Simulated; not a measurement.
System: SnS₂, space group C2/m (No. 12), 3 atoms in the cell, 1T (CdI2) bulk type, uniaxial (x) strain +2.7%.

```
Sn S
1.0
     3.75813    0.00000    0.00000
    -1.87907    3.17031    0.00000
     0.00000    0.00000    5.96178
Sn S
1 2
Cartesian
  0.0000 0.0000 0.0000
  0.0000 2.1140 1.4487
  1.8791 1.0563 4.5131
```

Computed with an electronic-structure code: DFT, r2SCAN, plane waves, PAW, no spin polarisation, 12×12×4 k mesh, 500 eV cutoff.

What will the density of states look like?

There is a gap; over the k points computed it is 1.55 eV (indirect; the smallest direct gap is 2.09 eV). Within the window shown, the tallest peak of the filled states lies 0.5 eV under the valence-band top, at about 4.9 states per eV and cell.

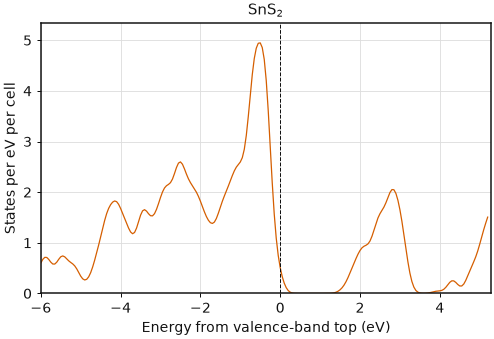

Density of states. Energies are counted from the top of the valence band. The curve is built from the levels of the k mesh with Gaussians 0.3 eV wide, which also blur the band edges.

Time and hardware: the r2SCAN single point behind this (3 atoms in its input) took 3.4 s (wall time) on 4 threads (processor not recorded). Launch command: `dft run input.yaml --threads 4 --pin off --max-ram 3686MiB --backend cpu --events-out ev --progress --plain --runs-dir out`. The program was a development build.
